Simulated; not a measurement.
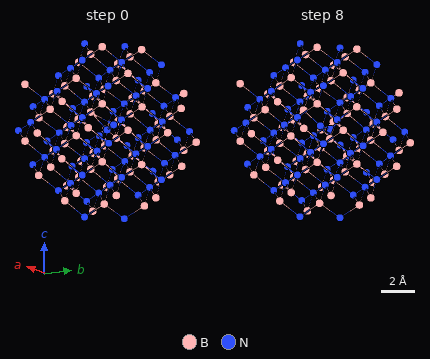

The structure of a defect cell of composition B$_{32}$N$_{33}$ before (left) and after (right) a relaxation, at one scale.

The picture is a ball-and-stick view of the atoms within 5.8 Å of the atom that moves most (axes of the cell of the calculation (origin shifted)), seen from a free direction.

Computed with DFT, PBEsol, PAW, plane waves. Set-up: plane-wave cutoff 420 eV; k-point mesh 1 × 1 × 1; mesh shifted by (0.25, 0.25, 0.25); collinear spin; atoms relaxed in a fixed cell; force threshold 0.03 eV/Å; at most 80 steps.

Q: Summarise the run.

A: The largest moves, 0.54 Å, are those of N atoms. By element the largest moves are N 0.54 Å, B 0.26 Å. The lattice vectors keep their values. Among the contacts that change: B–N 1.747 → 2.216 Å, N–N 1.776 → 2.227 Å, N–N 1.800 → 2.229 Å, B–N 1.020 → 1.438 Å. Bond angles that change, for instance: B–N–N 64.2° → 110.0°, B–N–N 65.8° → 109.3°, N–B–N 119.9° → 100.8°. The energy falls by 17.104 eV per cell of the calculation in 8 geometry steps. Largest force component: 41 eV/Å at the start, 0.03 eV/Å at the end. Cost: 6.5 s on 1 × NVIDIA GB200 with 8 threads of Arm Neoverse-V2, peak memory 1.6 GiB.

Limits of the set-up: the periodic images lie only 7.2 Å apart, so the values are limited by the cell's size.
